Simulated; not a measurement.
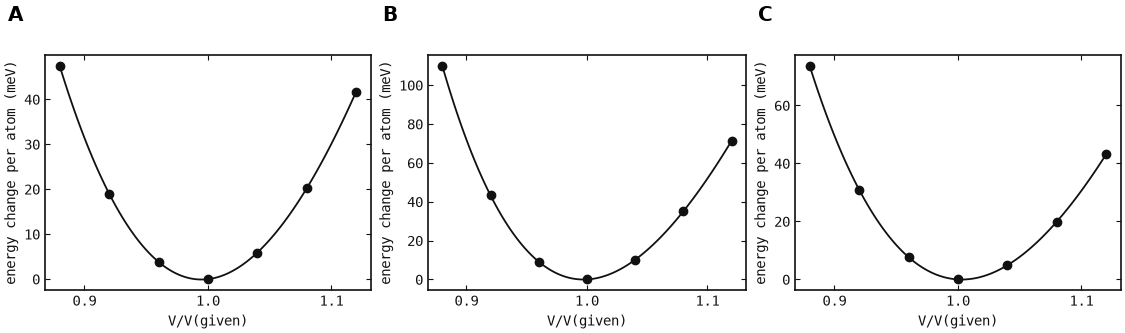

Each panel shows the energy change per atom against V/V(given) for one of these solids: La, P6/mmm (No. 191), 39.2 Å³/atom; Pd, Pm-3m (No. 221), 18.5 Å³/atom; Sn, P6_3/mmc (No. 194), 28.6 Å³/atom.

How it was computed, with an electronic-structure code: plane-wave DFT, scalar-relativistic PAW made under PBE with cores redone for the functional, no dispersion; the given relaxed cell is scaled uniformly, energy at zero smearing counts from the unscaled cell, pressure at the given Fermi-Dirac smearing is positive in compression. Level: RPBE, no spin polarisation.

Question: Which panel belongs to which solid?

Answer: A is La (energy change per atom from 0.00 meV to 47.41 meV, V0 38.96 Å³/atom, B0 25.3 GPa); B is Pd (energy change per atom from 0 meV to 110 meV, V0 18.44 Å³/atom, B0 105 GPa); C is Sn (energy change per atom from 0.00 meV to 73.58 meV, V0 28.65 Å³/atom, B0 43.3 GPa).

Timing: 21 timed runs behind this (RPBE equation of state) needed 0.87 to 6.3 s of wall time each (median 1.3 s), on 2 threads of various AMD EPYC, Arm Neoverse and Intel Xeon processors. The hosts were shared with other jobs. The program was a development build.
